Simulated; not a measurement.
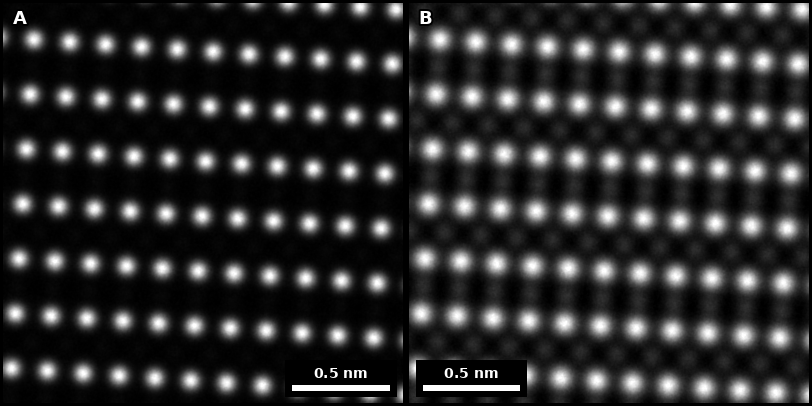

Two simulated images of the same area of HgF (P4_2/mmc, No. 131) along [210], with a probe of 0.74 Å. One is incoherent Z contrast (Z^1.7 per atom), the other the projected potential of neutral atoms blurred by the probe (iDPC-like, thin sample). Brightness is counted from the darkest point of the image. Shot noise was added. Structure used: a calculation's starting geometry; the starting structure was generated, so it need not be a known form of this composition.

Q: Which panel is which, and how can one tell?

A is the Z-contrast image and B the potential image. The columns of 1 F per repeat reach about 2 % of the brightest peak (1 Hg) in A but about 17 % in B, mainly since the potential grows much more slowly with atomic number. The F columns show clearly in B alone.

Run time: the PBE single point behind this (4 atoms in its input) took 92 s of wall time on one thread of Intel Xeon Platinum 8259CL (Skylake/Cascade Lake), with a peak memory of 0.8 GiB. The host was shared, and the program was a development build.
